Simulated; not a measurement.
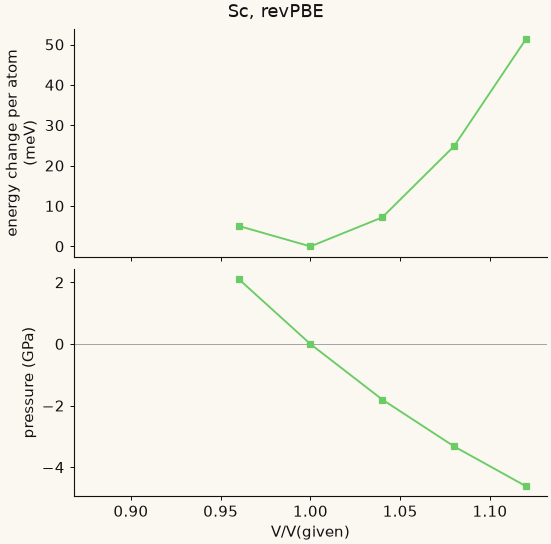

Plotted: energy change per atom and pressure against V/V(given) for Sc, space group Fm-3m (No. 225).

Cell as given: a = 3.305 Å, b = 3.305 Å, c = 3.305 Å, α = 60.00°, β = 60.00°, γ = 60.00°; 1 atom.

How it was computed, with an electronic-structure code: plane-wave DFT, scalar-relativistic PAW made under PBE with cores redone for the functional, no dispersion; the given relaxed cell is scaled uniformly, energy at zero smearing counts from the unscaled cell, pressure at the given Fermi-Dirac smearing is positive in compression. Level: revPBE, no spin polarisation.

```csv
setting,value
wave cutoff,420 eV
smearing width,0.1 eV
k mesh,13×13×13
```

V(given) is 25.53 Å³/atom.

The points at V/V(given) 0.88 and 0.92 are left out of the plot. What values does the calculation give there?

```
V/V(given)  energy change per atom (meV)  pressure (GPa)
      0.88                         61.18            7.54
      0.92                         24.59            4.60
```

Cost: 7 timed runs behind this (revPBE equation of state) needed 0.53 to 0.74 s of wall time each (median 0.62 s), on 2 threads of Intel Xeon 6975P-C (Granite Rapids). The hosts were shared with other jobs. The program was a development build.
